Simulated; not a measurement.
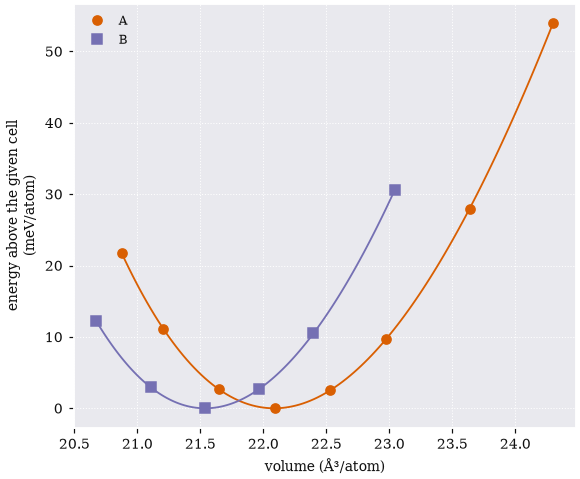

The figure compares two calculations of the energy against volume, each curve from its own zero. The first is for LuAu, space group Pm-3m (No. 221) (cell built by us, not taken from a database).

The cell holds 2 atoms.

Method: plane-wave density functional theory, PAW datasets, Gaussian smearing 0.05 eV: equation of state, the given cell scaled in volume with shape and atoms relaxed at each volume (as far as symmetry leaves them free); third-order Birch-Murnaghan fit. Level: r2SCAN, no spin polarisation.

PAW set soft_2; wave cutoff 500 eV; k mesh 10×10×10.

In the second, the level changes from r2SCAN to PBE, each curve being scaled from that level's own relaxed cell. The second calculation uses wave cutoff 420.0 eV.

Which of A and B is the second calculation, and what did the change do?

A. The equilibrium volume rises from 21.54 to 22.09 Å³/atom (+2.6 %) and the bulk modulus falls from 105 to 94 GPa (−10 %).

V0 and the bulk modulus come from third-order Birch–Murnaghan fits.

Wall times with 2 atoms in the input, where recorded: PBE single point (8 runs), 2.1 to 13 s each on 2 threads of Arm Neoverse V1; r2SCAN single point (6 runs), 4.1 to 18 s each on 2 threads of Arm Neoverse V2. Each time covers all that its run computed. The hosts were shared, so the times are rough. The program was a development build.
